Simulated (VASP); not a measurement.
# GaAs: geometry relaxation (part 2 of 3)

The same run, continued: GaAs (P6₃mc, 4 atoms in the cell); Kohn-Sham DFT of a periodic cell, PBE, VASP PAW PBE potentials, recommended, no spin polarisation (VASP 6.6.1); cutoff 600 eV, 9×9×5 k-mesh, fermi-dirac of 0.05 eV. The structure was built on a prototype by a generator; it need not be a known phase. It belongs to a series of runs on one base structure; here: cell and atoms relaxed from a first guess.

Geometry of the input (Å; fractional positions):
```
4.1023  0.0000  0.0000
-2.0512  3.5527  0.0000
0.0000  0.0000  6.6868
Ga 0.3333  0.6667  0.0000
Ga 0.6667  0.3333  0.5000
As 0.3333  0.6667  0.3760
As 0.6667  0.3333  0.8760
```

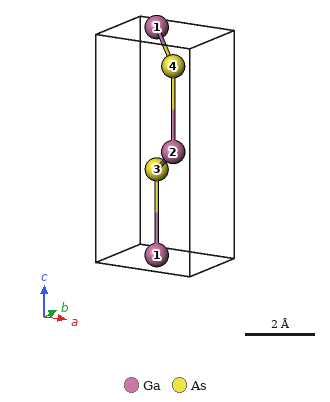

*The input geometry (ball-and-stick view of the cell of the calculation, seen slightly off an axis; atoms are numbered from 1 in the order of the input).*

Parts of OUTCAR, continued
```
   k-points           NKPTS =     36   k-points in BZ     NKDIM =     36   number of bands    NBANDS=     22
   number of dos      NEDOS =    301   number of ions     NIONS =      4
   total plane-waves  NPLWV =  69984
   dimension x,y,z NGX =    36 NGY =   36 NGZ =   54
   dimension x,y,z NGXF=    72 NGYF=   72 NGZF=  108
   ions per type =               2   2
   NGX,Y,Z   is equivalent  to a cutoff of  14.59, 14.59, 13.43 a.u.
   NGXF,Y,Z  is equivalent  to a cutoff of  29.18, 29.18, 26.85 a.u.
 SYSTEM =  GaAs
   PREC   = accura    normal or accurate (medium, high low for compatibility)
   ISTART =      0    job   : 0-new  1-cont  2-samecut
   ICHARG =      2    charge: 1-file 2-atom 10-const
   ISPIN  =      1    spin polarized calculation?
   LNONCOLLINEAR =      F non collinear calculations
   LSORBIT =      F    spin-orbit coupling
   LASPH  =      T    aspherical Exc in radial PAW
   ENCUT  =  600.0 eV  44.10 Ry    6.64 a.u.   8.19  8.19 13.36*2*pi/ulx,y,z
   NELM   =    100;   NELMIN=  2; NELMDL= -5     # of ELM steps
   EDIFF  = 0.1E-06   stopping-criterion for ELM
   LREAL  =      F    real-space projection
   EDIFFG = -.5E-02   stopping-criterion for IOM
   NSW    =    100    number of steps for IOM
   IBRION =      2    ionic relax: 0-MD 1-quasi-New 2-CG
   NFREE  =      1    steps in history (QN), initial steepest desc. (CG)
   ISIF   =      3    stress and relaxation
   ISYM   =      2    0-nonsym 1-usesym 2-fastsym
   POTIM  = 0.5000    time-step for ionic-motion
   TEBEG  =    0.0;   TEEND  =   0.0 temperature during run
   PSTRESS=    0.0 pullay stress
   NELECT =      36.0000    total number of electrons
   NUPDOWN=      -1.0000    fix difference up-down
   EMIN   =  10.00;   EMAX   =-10.00  energy-range for DOS
   EFERMI =   0.00;   METHOD = LEGACY
   ISMEAR =    -1;   SIGMA  =   0.05  broadening in eV -4-tet -1-fermi 0-gaus
   EFERMI_NEDOS =   21; number of points for ismear=-14 and -15
   IALGO  =     68    algorithm
   IMIX   =      4    mixing-type and parameters
     AMIX     =   0.40;   BMIX     =  1.00
     AMIX_MAG =   1.60;   BMIX_MAG =  1.00
  volume/ion in A,a.u.               =      24.36       164.42
  Fermi-wavevector in a.u.,A,eV,Ry     =   1.174645  2.219756 18.773181  1.379790
  Thomas-Fermi vector in A             =   2.311038
   LORBIT       =      0    0 simple, 1 ext, 2 COOP (PROOUT), +10 PAW based schemes
   GGA     = PE    functional components
   LHFCALC =     F    Hartree Fock is set to
   AEXX    =    0.0000 exact exchange contribution
   IVDW    =     0    specifies the selected vdW correction
   LEPSILON=     F    determine dielectric tensor
   LRPA    =     F    only Hartree local field effects (RPA)
 conjugate gradient relaxation of ions
 non-spin polarized calculation
 RMM-DIIS sequential band-by-band and
  energy-cutoff  :      600.00
  volume of cell :       97.46
 maximum number of plane-waves:      3285
 NGX is ok and might be reduce to    36
   NGX = 17   NGY = 17   NGZ = 27

--------------------------------------- Ionic step        1  -------------------------------------------

 number of electron      35.9999982 magnetization

 Free energy of the ion-electron system (eV)
  ---------------------------------------------------
  ext. energy  EPLUGINS =         0.00000000
  ---------------------------------------------------
  free energy    TOTEN  =       -16.48935192 eV

  energy without entropy =      -16.48864905  energy(sigma->0) =      -16.48900048

------------------------ aborting loop because EDIFF is reached ----------------------------------------

  FORCE on cell =-STRESS in cart. coord.  units (eV):
  Direction    XX          YY          ZZ          XY          YZ          ZX
  --------------------------------------------------------------------------------------
  -------------------------------------------------------------------------------------
  Total       -1.0558209     -1.0558209     -0.4056160      0.0000000      0.0000000      0.0000000
  in kB      -17.3577431    -17.3577431     -6.6683448      0.0000000      0.0000000      0.0000000
  external PRESSURE =     -13.7946103 kB  Pullay stress =       0.0000000 kB

 VOLUME and BASIS-vectors are now :
 -----------------------------------------------------------------------------
  energy-cutoff  :      600.00
  volume of cell :       97.46
      direct lattice vectors                 reciprocal lattice vectors
     4.102322322  0.000000000  0.000000000     0.243764366  0.140737422  0.000000000
    -2.051161161  3.552715345  0.000000000     0.000000000  0.281474845  0.000000000
     0.000000000  0.000000000  6.686785385     0.000000000  0.000000000  0.149548691

 POSITION                                       TOTAL-FORCE (eV/Angst)
 -----------------------------------------------------------------------------------
     -0.00000      2.36848      0.00000         0.000000      0.000000      0.027091
      2.05116      1.18424      3.34339        -0.000000     -0.000000      0.027091
     -0.00000      2.36848      2.51423         0.000000     -0.000000     -0.027091
      2.05116      1.18424      5.85762        -0.000000      0.000000     -0.027091
 -----------------------------------------------------------------------------------
    total drift:                               -0.000000     -0.000000     -0.000390

  FREE ENERGIE OF THE ION-ELECTRON SYSTEM (eV)
  ---------------------------------------------------
  free  energy   TOTEN  =       -16.4893519218 eV

  energy  without entropy=      -16.4886490456  energy(sigma->0) =      -16.48900048

--------------------------------------- Ionic step        2  -------------------------------------------

 number of electron      36.0000000 magnetization

------------------------ aborting loop because EDIFF is reached ----------------------------------------

  FORCE on cell =-STRESS in cart. coord.  units (eV):
  Direction    XX          YY          ZZ          XY          YZ          ZX
  --------------------------------------------------------------------------------------
  -------------------------------------------------------------------------------------
  Total        0.2067275      0.2067275      0.2709046      0.0000000      0.0000000      0.0000000
  in kB        3.5039876      3.5039876      4.5917756      0.0000000      0.0000000      0.0000000
  external PRESSURE =       3.8665836 kB  Pullay stress =       0.0000000 kB

 VOLUME and BASIS-vectors are now :
 -----------------------------------------------------------------------------
  energy-cutoff  :      600.00
  volume of cell :       94.52
      direct lattice vectors                 reciprocal lattice vectors
     4.050083758  0.000000000  0.000000000     0.246908474  0.142552674  0.000000000
    -2.025041879  3.507475422 -0.000000000     0.000000000  0.285105348  0.000000000
     0.000000000  0.000000000  6.654073646     0.000000000  0.000000000  0.150283879

 POSITION                                       TOTAL-FORCE (eV/Angst)
 -----------------------------------------------------------------------------------
     -0.00000      2.33832      0.00130        -0.000000      0.000000      0.062514
      2.02504      1.16916      3.32834        -0.000000      0.000000      0.062514
     -0.00000      2.33832      2.50063         0.000000      0.000000     -0.062514
      2.02504      1.16916      5.82767         0.000000      0.000000     -0.062514
 -----------------------------------------------------------------------------------
    total drift:                               -0.000000      0.000000     -0.002303

  FREE ENERGIE OF THE ION-ELECTRON SYSTEM (eV)
  ---------------------------------------------------
  free  energy   TOTEN  =       -16.5016737560 eV

  energy  without entropy=      -16.5013856325  energy(sigma->0) =      -16.50152969

--------------------------------------- Ionic step        3  -------------------------------------------

 number of electron      35.9999998 magnetization

------------------------ aborting loop because EDIFF is reached ----------------------------------------

  FORCE on cell =-STRESS in cart. coord.  units (eV):
  Direction    XX          YY          ZZ          XY          YZ          ZX
  --------------------------------------------------------------------------------------
  -------------------------------------------------------------------------------------
  Total       -0.0242143     -0.0242143      0.1367398      0.0000000      0.0000000      0.0000000
  in kB       -0.4084632     -0.4084632      2.3066204      0.0000000      0.0000000      0.0000000
  external PRESSURE =       0.4965647 kB  Pullay stress =       0.0000000 kB

 VOLUME and BASIS-vectors are now :
 -----------------------------------------------------------------------------
  energy-cutoff  :      600.00
  volume of cell :       94.98
      direct lattice vectors                 reciprocal lattice vectors
     4.058249874  0.000000000  0.000000000     0.246411638  0.142265826  0.000000000
    -2.029124937  3.514547485 -0.000000000     0.000000000  0.284531651  0.000000000
     0.000000000  0.000000000  6.659187260     0.000000000  0.000000000  0.150168476

 POSITION                                       TOTAL-FORCE (eV/Angst)
 -----------------------------------------------------------------------------------
     -0.00000      2.34303      0.00110         0.000000     -0.000000      0.056908
      2.02912      1.17152      3.33069        -0.000000      0.000000      0.056908
     -0.00000      2.34303      2.50276         0.000000      0.000000     -0.056908
      2.02912      1.17152      5.83235         0.000000      0.000000     -0.056908
 -----------------------------------------------------------------------------------
    total drift:                               -0.000000      0.000000      0.001696

  FREE ENERGIE OF THE ION-ELECTRON SYSTEM (eV)
  ---------------------------------------------------
  free  energy   TOTEN  =       -16.5020722333 eV

  energy  without entropy=      -16.5017196158  energy(sigma->0) =      -16.50189592

--------------------------------------- Ionic step        4  -------------------------------------------

 number of electron      35.9999998 magnetization

------------------------ aborting loop because EDIFF is reached ----------------------------------------

  FORCE on cell =-STRESS in cart. coord.  units (eV):
  Direction    XX          YY          ZZ          XY          YZ          ZX
  --------------------------------------------------------------------------------------
  -------------------------------------------------------------------------------------
  Total       -0.0068219     -0.0068219      0.1426595      0.0000000      0.0000000      0.0000000
  in kB       -0.1151367     -0.1151367      2.4077234      0.0000000      0.0000000      0.0000000
  external PRESSURE =       0.7258167 kB  Pullay stress =       0.0000000 kB

 VOLUME and BASIS-vectors are now :
 -----------------------------------------------------------------------------
  energy-cutoff  :      600.00
  volume of cell :       94.93
      direct lattice vectors                 reciprocal lattice vectors
     4.057368424  0.000000000  0.000000000     0.246465170  0.142296732  0.000000000
    -2.028684212  3.513784128 -0.000000000     0.000000000  0.284593465  0.000000000
     0.000000000  0.000000000  6.658635298     0.000000000  0.000000000  0.150180924

 POSITION                                       TOTAL-FORCE (eV/Angst)
 -----------------------------------------------------------------------------------
     -0.00000      2.34252      0.00112        -0.000000      0.000000      0.056725
      2.02868      1.17126      3.33044        -0.000000     -0.000000      0.056725
     -0.00000      2.34252      2.50253         0.000000     -0.000000     -0.056725
      2.02868      1.17126      5.83185         0.000000      0.000000     -0.056725
 -----------------------------------------------------------------------------------
    total drift:                               -0.000000      0.000000     -0.001666

  FREE ENERGIE OF THE ION-ELECTRON SYSTEM (eV)
  ---------------------------------------------------
  free  energy   TOTEN  =       -16.5020724880 eV

  energy  without entropy=      -16.5017271971  energy(sigma->0) =      -16.50189984

--------------------------------------- Ionic step        5  -------------------------------------------

 number of electron      35.9999999 magnetization

------------------------ aborting loop because EDIFF is reached ----------------------------------------

  FORCE on cell =-STRESS in cart. coord.  units (eV):
  Direction    XX          YY          ZZ          XY          YZ          ZX
  --------------------------------------------------------------------------------------
  -------------------------------------------------------------------------------------
  Total        0.0049845      0.0049845      0.0957270      0.0000000      0.0000000     -0.0000000
  in kB        0.0840927      0.0840927      1.6149824      0.0000000      0.0000000     -0.0000000
  external PRESSURE =       0.5943893 kB  Pullay stress =       0.0000000 kB

 VOLUME and BASIS-vectors are now :
 -----------------------------------------------------------------------------
  energy-cutoff  :      600.00
  volume of cell :       94.97
      direct lattice vectors                 reciprocal lattice vectors
     4.055148277  0.000000000  0.000000000     0.246600107  0.142374638  0.000000000
    -2.027574138  3.511861424 -0.000000000     0.000000000  0.284749277  0.000000000
     0.000000000  0.000000000  6.668577269     0.000000000  0.000000000  0.149957024

 POSITION                                       TOTAL-FORCE (eV/Angst)
 -----------------------------------------------------------------------------------
     -0.00000      2.34124      0.00383         0.000000      0.000000      0.025456
      2.02757      1.17062      3.33812        -0.000000     -0.000000      0.025456
     -0.00000      2.34124      2.50355         0.000000      0.000000     -0.025456
      2.02757      1.17062      5.83784        -0.000000     -0.000000     -0.025456
 -----------------------------------------------------------------------------------
    total drift:                                0.000000      0.000000     -0.002420

  FREE ENERGIE OF THE ION-ELECTRON SYSTEM (eV)
  ---------------------------------------------------
  free  energy   TOTEN  =       -16.5027019331 eV

  energy  without entropy=      -16.5023295316  energy(sigma->0) =      -16.50251573

--------------------------------------- Ionic step        6  -------------------------------------------

 number of electron      36.0000001 magnetization

------------------------ aborting loop because EDIFF is reached ----------------------------------------
```

The PBE cell relaxation behind this (4 atoms in its input) took 8.7 min on one MPI rank of Intel Xeon Platinum 8259CL (Skylake/Cascade Lake). Command: `mpirun -np 1 vasp_std > vasp.out`. The host was shared with other jobs, which can slow a run.
